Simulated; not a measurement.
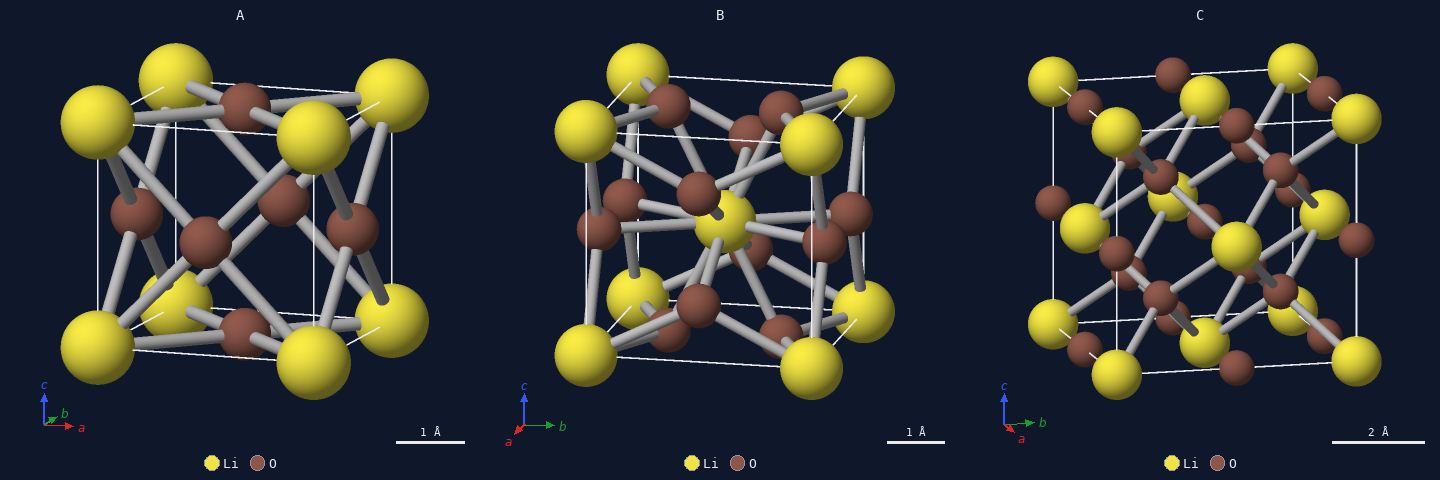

Three structures of LiO3, each relaxed to rest (conventional cells in solid outline, small ones repeated, each panel with its own scale). Method: DFT PBE, scalar-relativistic, plane waves, PAW, with collinear spins.

> Give the type and space group of each panel.

A: Cu₃Au (L1₂) type, Pm-3m; B: Cr₃Si (A15) type, Pm-3n; C: D0₃ (BiF₃ or Fe₃Al type), Fm-3m.

> Rank them by energy, lowest first.

B, then A (+92 meV/atom) and C (+103 meV/atom), energies at zero smearing.

> Collect the results in a table.

| panel | structure | E − E(lowest) (meV/atom) | volume (Å³/atom) | gap (eV) |
| --- | --- | --- | --- | --- |
| B | Pm-3n | 0 | 8.4 | metal |
| A | Pm-3m | 92 | 9.9 | metal |
| C | Fm-3m | 103 | 10.0 | metal |

Some of these may be structure types tried for this composition rather than known phases, and the most stable form need not be among them. Gaps are taken on the k-mesh or band path of each run.

Cost: 3 timed runs behind this (PBE cell relaxation; inputs of 4 to 8 atoms) took 32 to 85 s of wall time each, on one thread of Arm Neoverse V1. The hosts were shared with other jobs. The program was a development build.
